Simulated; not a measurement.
## Metal on semiconductor: Si/SnSe2/Ca

Wanted: barrier heights, local density of states and T(E) for Si/SnSe2/Ca. The semiconductor is Si diamond(111), undoped, with its far face capped by hydrogen, and the metal is Ca fcc(111), with SnSe2 1T layers between them (two layers in the relaxed core). After relaxation the nearest pair at the metal is Ca–Se at 2.76 Å, along the normal. The common net has a side of 3.84 Å, which strains the semiconductor by -0.7 %, the layer between by +0.0 % and the metal by -1.6 %, against typed lattice constants near PBE's. The first steps treat the bulk crystals alone.

Calculated with an electronic-structure code; PBE+D3(BJ) DFT, plane waves, PAW files, in the first sound run; inputs show where later runs differ.

### Step 1. Starting point

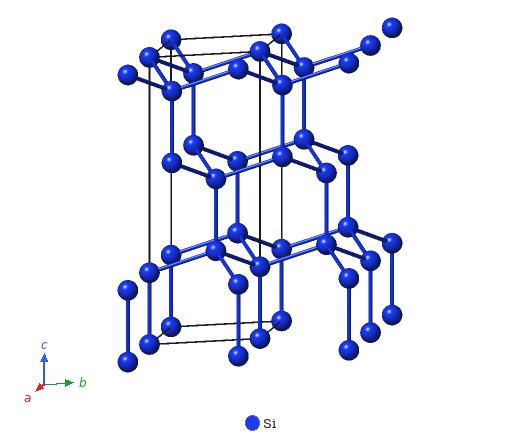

The starting structure, seen slightly off an axis (silicon blue). 2×2×1 cells are drawn. Bonds to atoms that aren't drawn are left out. Some periodic images of atoms are drawn too.

### Step 2. The strained electrode, 6 atoms, electrode Si diamond(111)

The electrode is held to the junction's net and relaxed along the normal; its spacing is used for the ideal lead layers.

Contents of input.yaml:

```yaml
crystal:
  lattice:
    - [3.84, 0.0, 0.0]
    - [-1.92, 3.3255375505, 0.0]
    - [0.0, 0.0, 9.522112031]
  atoms:
    - { symbol: Si, position: [0.0, 0.0, 0.0] }
    - { symbol: Si, position: [0.0, 0.0, 0.25] }
    - { symbol: Si, position: [0.3333333333, 0.6666666667, 0.3333333333] }
    - { symbol: Si, position: [0.3333333333, 0.6666666667, 0.5833333333] }
    - { symbol: Si, position: [0.6666666667, 0.3333333333, 0.6666666667] }
    - { symbol: Si, position: [0.6666666667, 0.3333333333, 0.9166666667] }
kpoints:
  mp_grid: { grid: [12, 12, 3] }
scf:
  occupations: { method: fermi_dirac, width: 0.1 }
  max_iter: 150
hamiltonian:
  xc: pbe
  dispersion: d3bj
relax:
  f_tol: 0.01
  max_steps: 40
  cell: { fix: [a, b, angles] }
```

Run with:

```console
$ dft run input.yaml --threads 4 --pin off --max-ram 16384MiB --backend cpu --events-out ev --progress --plain --runs-dir out
```

Numbers of over 12 decimals in the logs are rounded to 6 here.

The program printed:

```text
Engine: dft, aarch64-unknown-linux-gnu
Pseudopotentials: kind: paw
Pseudopotential: Si, paw, valence charge 4, recommended cutoff 420 eV (normal), Si.paw
Functional definition: PBE
  parameter kappa = 0.804
  parameter beta = 0.066725
  exchange = pbe_x(kappa = kappa, mu = beta*pi^2/3)
  correlation = pbe_c(beta = beta)
Crystal: 6 atoms, lattice volume = 121.598 Å³
Basis set: ecut = 420 eV, 2359 PW (Γ), exchange–correlation on 54×54×128 points (8 copies of the dense FFT grid, shifted against one another)
Bands: 18, of which v1, the nominal top of the filled ones, is band 12 counted from 1 (11 counted from 0)
Symmetry: 36 space group operations
Space group: R-3m (ITA 166), of the structure as read, at distance tolerance 5.0e-5 Å
k-points: 50 of 432
Non-local potential: Si, projectors of the file, l = 0: 2, l = 1: 2, l = 2: 2
PAW form: soft (Blöchl's): semilocal exchange-correlation on the pseudo side does not see the compensation charge
PAW one-centre angular grid: Si, 110 points (default); XC on 64 Gauss nodes
Initial density: superposition of atomic densities (neutral atoms: chi_scale 0, normalization atom), corrected by the library's trained network
Initial wavefunctions: pseudopotential atomic-orbital guess
Functional: x = pbe(κ = 0.804, μ = 0.219515), c = pbe(β = 0.066725)
SCF iter   1: F=—  HF=-3816.712209 eV  |F-HF|=—  |Δ(HF+E_count)|=         —  Δρ=1.21e-3  dr2=1.07e-3  ethr=1.77e-3  ⟨swp⟩=6.6  Hψ=5628  notcnv=0
preconditioner: auto → Resta (q_TF=auto, 2.082 Å⁻¹)  ε∞=5.4  [insulator: Δε(μ)=0.678 eV  Ē_g=7.863 eV  σ=0.100 eV  W_gap=0.93  n_scr=24 (ndim 8)  ℏωp=16.5 eV  f_vac=0.000  D(μ)=0.04/eV (n_scr^D=0)  ε∞_Penn≈5.4]
SCF iter   2: F=—  HF=-3816.713128 eV  |F-HF|=—  |Δ(HF+E_count)|=   9.20e-4  Δρ=6.53e-4  dr2=3.26e-4  ethr=4.47e-6  ⟨swp⟩=2.2  Hψ=1804  notcnv=0
SCF iter   3: F=—  HF=-3816.713293 eV  |F-HF|=—  |Δ(HF+E_count)|=   1.64e-4  Δρ=7.61e-5  dr2=8.09e-6  ethr=1.36e-6  ⟨swp⟩=2.0  Hψ=1500  notcnv=0
SCF iter   4: F=—  HF=-3816.713299 eV  |F-HF|=—  |Δ(HF+E_count)|=   5.86e-6  Δρ=2.06e-5  dr2=9.05e-7  ethr=3.37e-8  ⟨swp⟩=2.0  Hψ=1497  notcnv=0
iter 5 did not close the SCF: its close was put off for the readings that it lacked (scf_convergence_deferred on its scf_iter line)
SCF iter   5: F=-3816.713299 eV  HF=-3816.713299 eV  |F-HF|=2.29e-8  |Δ(HF+E_count)|=   5.80e-7  Δρ=4.09e-6  dr2=1.22e-8  ethr=3.77e-9  ⟨swp⟩=2.0  Hψ=1488  notcnv=0
SCF iter   6: F=-3816.713299 eV  HF=-3816.713299 eV  |F-HF|=8.82e-11  |Δ(HF+E_count)|=   2.68e-8  Δρ=1.40e-6  dr2=1.58e-9  ethr=5.09e-11  ⟨swp⟩=2.0  Hψ=3055  notcnv=0
SCF 1 converged in 6 iterations: F = -3816.713299 eV  dr2 = 1.58e-9
  greatest PAW one-centre occupation: 0.634 electrons in one spin orbital (limit 2), on the Si atom at site 5 (counted from 0), in its partial waves of l = 0
relax step   1: F+E_penalty+E_count = -3816.71329939 eV  Δ(F+E_penalty+E_count) = +0.000e0 eV  max|allowed force component| = 1.276e-1 eV/Å  Δτ_max = 0.0000 Å  P = -1.505 GPa  Ω = 121.598 Å³  fix = [a, b, alpha, beta, gamma]  reactions: a -0.683, b -0.683 GPa  (6 SCF iters, dr2 threshold 1.00e-7 eV, accepted)
Crystal: 6 atoms, lattice volume = 119.918 Å³
Basis set: ecut = 420 eV, 2287 PW (Γ), exchange–correlation on 54×54×128 points (8 copies of the dense FFT grid, shifted against one another)
Initial density: handed on by an earlier stage of this run
Initial wavefunctions: those handed on with the density
iter 1 solved again at ethr=9.76e-6 eV; its pass at ethr=3.10e-3 eV (dr2=2.34e-3 eV) is discarded
SCF iter   1: F=—  HF=-3816.731176 eV  |F-HF|=—  |Δ(HF+E_count)|=         —  Δρ=1.32e-3  dr2=3.01e-3  ethr=9.76e-6  ⟨swp⟩=2.4  Hψ=5892  notcnv=0
preconditioner: auto → Resta (q_TF=auto, 2.087 Å⁻¹)  ε∞=5.4  [insulator: Δε(μ)=0.675 eV  Ē_g=7.916 eV  σ=0.100 eV  W_gap=0.92  n_scr=24 (ndim 8)  ℏωp=16.6 eV  f_vac=0.000  D(μ)=0.05/eV (n_scr^D=0)  ε∞_Penn≈5.4]
SCF iter   2: F=—  HF=-3816.730374 eV  |F-HF|=—  |Δ(HF+E_count)|=   8.02e-4  Δρ=7.22e-4  dr2=9.32e-4  ethr=9.76e-6  ⟨swp⟩=1.7  Hψ=1218  notcnv=0
SCF iter   3: F=—  HF=-3816.730094 eV  |F-HF|=—  |Δ(HF+E_count)|=   2.80e-4  Δρ=8.15e-5  dr2=1.07e-5  ethr=3.88e-6  ⟨swp⟩=2.4  Hψ=1422  notcnv=0
SCF iter   4: F=—  HF=-3816.730107 eV  |F-HF|=—  |Δ(HF+E_count)|=   1.22e-5  Δρ=1.13e-5  dr2=1.70e-7  ethr=2.50e-9  ⟨swp⟩=3.3  Hψ=3795  notcnv=0
SCF iter   5: F=-3816.730107 eV  HF=-3816.730107 eV  |F-HF|=1.95e-8  |Δ(HF+E_count)|=   2.86e-7  Δρ=2.80e-6  dr2=6.76e-9  ethr=7.07e-10  ⟨swp⟩=2.0  Hψ=3200  notcnv=0
SCF 2 converged in 5 iterations: F = -3816.730107 eV  dr2 = 6.76e-9
relax step   2: F+E_penalty+E_count = -3816.73010682 eV  Δ(F+E_penalty+E_count) = -1.681e-2 eV  max|allowed force component| = 8.253e-2 eV/Å  Δτ_max = 0.0039 Å  P = -0.310 GPa  Ω = 119.918 Å³  energy of the carried Pulay correction = +2.347e-4 eV  fix = [a, b, alpha, beta, gamma]  reactions: a -0.244, b -0.244 GPa  (5 SCF iters, dr2 threshold 6.00e-7 eV, accepted)
Crystal: 6 atoms, lattice volume = 119.797 Å³
iter 1 solved again at ethr=1.83e-7 eV; its pass at ethr=3.10e-3 eV (dr2=4.39e-5 eV) is discarded
SCF iter   1: F=—  HF=-3816.730951 eV  |F-HF|=—  |Δ(HF+E_count)|=         —  Δρ=2.51e-4  dr2=6.48e-5  ethr=1.83e-7  ⟨swp⟩=2.7  Hψ=5880  notcnv=0
preconditioner: auto → Resta (q_TF=auto, 2.087 Å⁻¹)  ε∞=5.4  [insulator: Δε(μ)=0.674 eV  Ē_g=7.917 eV  σ=0.100 eV  W_gap=0.92  n_scr=24 (ndim 8)  ℏωp=16.6 eV  f_vac=0.000  D(μ)=0.05/eV (n_scr^D=0)  ε∞_Penn≈5.4]
SCF iter   2: F=—  HF=-3816.730938 eV  |F-HF|=—  |Δ(HF+E_count)|=   1.23e-5  Δρ=1.37e-4  dr2=1.87e-5  ethr=1.83e-7  ⟨swp⟩=1.8  Hψ=1295  notcnv=0
SCF iter   3: F=-3816.730935 eV  HF=-3816.730935 eV  |F-HF|=6.79e-8  |Δ(HF+E_count)|=   3.58e-6  Δρ=1.01e-5  dr2=1.58e-7  ethr=2.03e-9  ⟨swp⟩=3.4  Hψ=3823  notcnv=0
SCF 3 converged in 3 iterations: F = -3816.730935 eV  dr2 = 1.58e-7
relax step   3: F+E_penalty+E_count = -3816.73093496 eV  Δ(F+E_penalty+E_count) = -8.281e-4 eV  max|allowed force component| = 4.788e-3 eV/Å  Δτ_max = 0.0025 Å  P = -0.219 GPa  Ω = 119.797 Å³  energy of the carried Pulay correction = +2.517e-4 eV  fix = [a, b, alpha, beta, gamma]  reactions: a -0.339, b -0.339 GPa  (3 SCF iters, dr2 threshold 4.86e-7 eV, accepted)
Initial wavefunctions: pseudopotential atomic-orbital guess (no wavefunctions were taken with the density)
iter 1 solved again at ethr=4.97e-8 eV; its pass at ethr=3.10e-3 eV (dr2=1.19e-5 eV) is discarded
SCF iter   1: F=—  HF=-3816.730719 eV  |F-HF|=—  |Δ(HF+E_count)|=         —  Δρ=1.47e-5  dr2=1.63e-7  ethr=4.97e-8  ⟨swp⟩=3.2  Hψ=8295  notcnv=0
preconditioner: auto → Resta (q_TF=auto, 2.087 Å⁻¹)  ε∞=5.4  [insulator: Δε(μ)=0.670 eV  Ē_g=7.917 eV  σ=0.100 eV  W_gap=0.92  n_scr=24 (ndim 8)  ℏωp=16.6 eV  f_vac=0.000  D(μ)=0.05/eV (n_scr^D=0)  ε∞_Penn≈5.4]
SCF iter   2: F=—  HF=-3816.730720 eV  |F-HF|=—  |Δ(HF+E_count)|=   8.86e-7  Δρ=8.50e-6  dr2=6.96e-8  ethr=6.80e-10  ⟨swp⟩=2.4  Hψ=1490  notcnv=0
SCF iter   3: F=—  HF=-3816.730720 eV  |F-HF|=—  |Δ(HF+E_count)|=   1.17e-7  Δρ=1.29e-6  dr2=1.02e-9  ethr=2.90e-10  ⟨swp⟩=2.0  Hψ=1491  notcnv=0
SCF iter   4: F=—  HF=-3816.730720 eV  |F-HF|=—  |Δ(HF+E_count)|=   3.00e-9  Δρ=3.69e-7  dr2=1.12e-10  ethr=4.24e-12  ⟨swp⟩=2.0  Hψ=1460  notcnv=0
SCF iter   5: F=-3816.730720 eV  HF=-3816.730720 eV  |F-HF|=3.64e-12  |Δ(HF+E_count)|=  3.12e-10  Δρ=5.25e-8  dr2=2.27e-12  ethr=1.00e-12  ⟨swp⟩=4.1  Hψ=2916  notcnv=0
SCF 4 converged in 5 iterations: F = -3816.730720 eV  dr2 = 2.27e-12
relax step   4: F+E_penalty+E_count = -3816.73071993 eV  Δ(F+E_penalty+E_count) = +2.150e-4 eV  max|allowed force component| = 4.797e-3 eV/Å  Δτ_max = 0.0000 Å  P = -0.222 GPa  Ω = 119.797 Å³  fix = [a, b, alpha, beta, gamma]  reactions: a -0.341, b -0.341 GPa  stress off target by 1.51e-2 GPa on what of the cell is left free  SCF on the basis re-selected at this cell (its energy is not comparable with the rows above)  (5 SCF iters)
basis re-selected at this cell: Δ(F+E_penalty+E_count) = +2.150e-4 eV, ΔP = -0.004 GPa vs the last step (what re-selecting the basis moved, of the pressure what is left beyond the Pulay correction that the steps carried, after the strain that the cell walked since its last selection, with what the two solves' SCF thresholds leave and, on support functions, any second-order correction that the steps lacked; it is no m [...]
SCF converged after 5 iterations
Free energy (F): -3816.730720 eV
Harris-Foulkes:  -3816.730720 eV  (|F-HF|=3.64e-12)
Internal energy: -3816.728101 eV  (E = F + TS)
E sigma→0 (E₀):  -3816.729410 eV
Entropy (-TS):   -0.002619 eV (-0.437 meV/atom)
Fermi energy:    6.556133 eV
--- Per-component energies (eV) ---
  E_band       = 28.460485
  E_kinetic    = 242.799475
  E_local      = -163.947612  (includes V_loc(G=0)·N_el)
  E_nonlocal   = 156.192844
  E_hartree    = 44.630922
  E_xc         = -331.430305
  E_vxc        = -280.853195  (∫ρ·V_xc dr)
  E_paw        = -3076.865197  (= ΣΔE_a)
  E_vpaw       = -14.992899  (= ΣTr[D̂ρ^β])
  E_aug_tail   = 0.000036  (compensation charges beyond the density's cutoff)
  E_ewald      = -686.217801
  E_disp       = -1.890463  (pairwise vdW)
  E_smearing   = -0.002619  (= −TS)
  E_closure    = 0.000000  (closes the sum)
  Σ components = -3816.730720   (vs F -3816.730720, Δ=0.00e0)
--- Forces (eV/Å), atoms counted from 1 ---
  atom   1  Si     0.00000000     0.00000000     0.00479718
  atom   2  Si     0.00000000    -0.00000000    -0.00479718
  atom   3  Si     0.00000000     0.00000000     0.00479718
  atom   4  Si     0.00000000    -0.00000000    -0.00479718
  atom   5  Si    -0.00000000     0.00000000     0.00479718
  atom   6  Si     0.00000000    -0.00000000    -0.00479718
  max |Σ_I F_I| component: 4.93e-17 eV/Å
--- Stress (GPa, compression-positive) ---
       -0.340967       0.000000      -0.000000
       -0.000000      -0.340967       0.000000
        0.000000       0.000000       0.015068
  P = ⅓ Tr σ = -0.2223 GPa (-2.223 kbar)
--- Relaxed structure (3 steps of the walk, 3 accepted, 1 SCFs on fresh bases) ---
  F+E_penalty+E_count = -3816.73071993 eV   max|allowed force component| = 4.797e-3 eV/Å   (the final SCF, on the basis selected at the relaxed cell)
  cell:  # Å, volume = 119.7974 Å³
    - [3.840000, 0, 0]
    - [-1.920000, 3.325538, 0]
    - [0, 0, 9.381112]
  atoms:
    - { symbol: Si, position: [0, 0, -0.000142943] }
    - { symbol: Si, position: [0, 0, 0.250143] }
    - { symbol: Si, position: [0.333333, 0.666667, 0.333190] }
    - { symbol: Si, position: [0.333333, 0.666667, 0.583476] }
    - { symbol: Si, position: [0.666667, 0.333333, 0.666524] }
    - { symbol: Si, position: [0.666667, 0.333333, 0.916810] }
```

It took 5.1 s on 4 threads of Arm Neoverse V2, shared host; peak memory 0.45 GiB; 18 s of CPU time.

The steps of the relaxation:

| step | energy less that of the first step (eV) | largest force component (eV/Å) | pressure (GPa) | volume (Å³) |
| --- | --- | --- | --- | --- |
| 1 | 0.0000 | 0.1276 | -1.50 | 121.60 |
| 2 | -0.0168 | 0.0825 | -0.31 | 119.92 |
| 3 | -0.0176 | 0.0048 | -0.22 | 119.80 |
| 4* | -0.0174 | 0.0048 | -0.22 | 119.80 |

Relaxation steps marked * repeat the geometry before them on a plane-wave basis chosen anew for their cell, so energy and pressure can jump there.

Forces are held to the 36 operations that the run works with; a distortion that breaks them can't arise in this run.

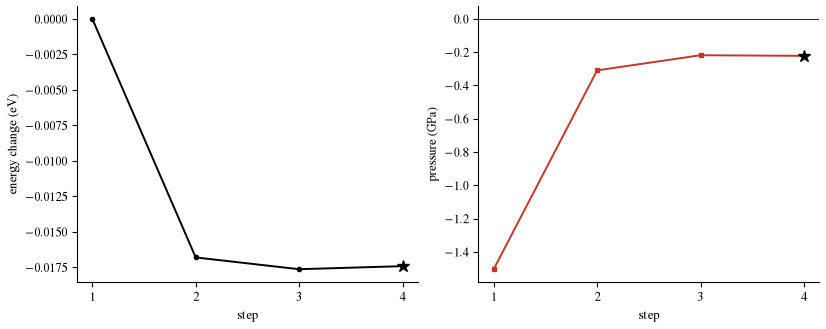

Energy and pressure along the relaxation. Stars mark steps on a basis chosen anew.

| conventional cell, symmetrised | before | after | change |
| --- | --- | --- | --- |
| a (Å) | 3.840 | 3.840 | -0.0 % |
| b (Å) | 3.840 | 3.840 | -0.0 % |
| c (Å) | 9.522 | 9.381 | -1.5 % |
| volume (Å³/atom) | 20.27 | 19.97 | -1.5 % |

The relaxed structure:

```xyz
6
Lattice="3.8400 0.0000 0.0000 -1.9200 3.3255 0.0000 0.0000 0.0000 9.3811" Properties=species:S:1:pos:R:3 pbc="T T T"
Si    0.0000    0.0000   -0.0013
Si    0.0000    0.0000    2.3466
Si    0.0000    2.2170    3.1257
Si    0.0000    2.2170    5.4737
Si    1.9200    1.1085    6.2527
Si    1.9200    1.1085    8.6007
```

This step gave:

```yaml
free_energy: -3816.7307 eV
fermi_energy: 6.556 eV
pressure: -0.2223 GPa
```

The relaxation ends with a largest force component of 0.0048 eV/Å.

[end of part 1 of 6]

[Logs are printed without paths, hosts, clocks, repeated set-up lines and the standing remarks that a program may print on its own settings, such as how far it seeks lower states.]

[Hosts, paths, dates, database ids (printed as entryN), source tags and the programs' standing remarks are cut or masked in the printed files.]
